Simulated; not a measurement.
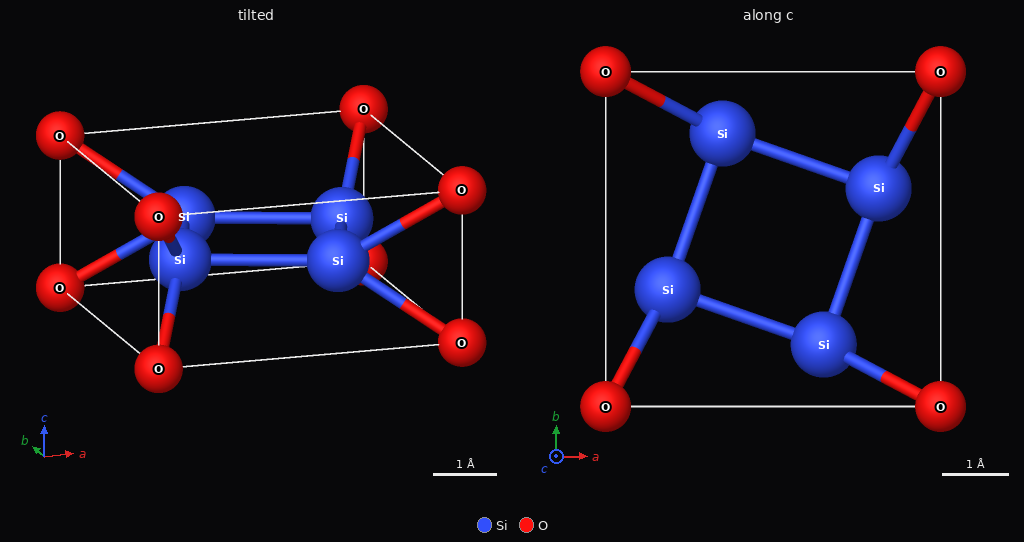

Structure drawing (ball-and-stick), viewed slightly off an axis and along the c axis. The parallelepiped is the conventional unit cell. Cell: a = 5.15 Å, b = 5.15 Å, c = 2.55 Å, α = 90.00°, β = 90.00°, γ = 90.00°.

Starting structure: a random cell made by a generator, so it need not be a real form of the compound. Earlier steps of the study, as a rule a relaxation of our own, may have changed the cell and positions, so they can lie some per cent off the listed ones. It went into a calculation with the program.

**State composition, symmetry and coordination.**

The structure is one of Si4O. It belongs to space group P4/m (No. 83) and has a primitive tetragonal lattice. One cell contains 4 Si, 1 O, 5 atoms in all. By contacts within bonding range, the coordination numbers are Si 7 and O 8.

The calculation used DFT PBE, scalar-relativistic, plane waves, PAW, with 420 eV cutoff, k-grid 8×8×14, Gaussian smearing of 0.1 eV, no spin polarisation.

**Metal or not?**

No gap: in this calculation bands cross the Fermi level.

**How charged are the atoms, by the Bader scheme?**

Si +0.29 e; O -1.17 e.

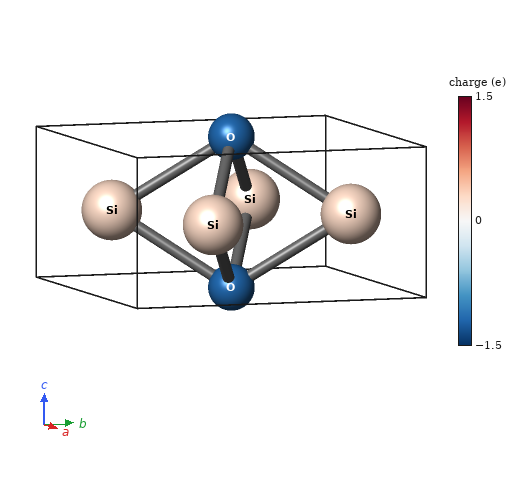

The atoms coloured by those charges. The run's cell of 5 atoms is drawn, so axes and origin can differ from the first picture.

**Is the structure in equilibrium?**

Yes. All forces vanish to within 0.01 eV/Å. The pressure is 0.0 GPa, close to zero.

Run time: the PBE single point behind this (5 atoms in its input) took 5.2 min (wall time) on one thread of Intel Xeon at 2.5 GHz (Skylake/Cascade Lake), with a peak memory of 0.51 GiB. The command was `dft run input.yaml --threads 1 --pin off --max-ram 2560MiB --backend cpu --events-out ev --progress --plain --runs-dir out`. The host was shared, so the time is rough. The program was a development build.
